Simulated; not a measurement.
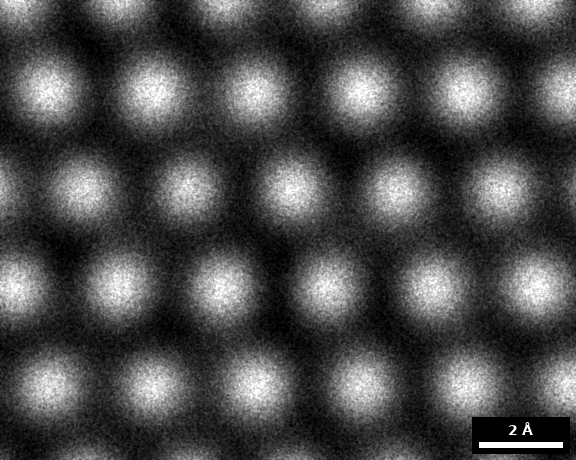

Z-contrast image of Ti (Fm-3m, No. 225). The image is simulated as a sum over atoms of Z^1.6, blurred by a 1.30 Å probe (no channelling). Shot noise and the speckle of an amorphous layer were added. Structure used: the input geometry of a calculation; the starting structure was generated, so it need not be a known form of this composition.

```
Ti
1.0
     4.13326    0.00000    0.00000
     0.00000    4.13326    0.00000
     0.00000    0.00000    4.13326
Ti
4
Direct
  0.00000 0.00000 0.00000
  0.00000 0.50000 0.50000
  0.50000 0.00000 0.50000
  0.50000 0.50000 0.00000
```

Question: Along which zone axis is the crystal seen: [221], [110], [211] or [001]? (Directions equivalent by symmetry count as one.)

Answer: [110]. The projected cells are 0.97 × 1.54 Å, 108° for [221]; 2.53 × 2.53 Å, 109° for [110]; 1.46 × 2.39 Å, 90° for [211]; 2.07 × 2.07 Å, 90° for [001], and the image repeats as the [110] one does.

Cost: the PBE single point behind this took 0.53 s (wall time) on 2 threads (processor not recorded). The program was a development build.
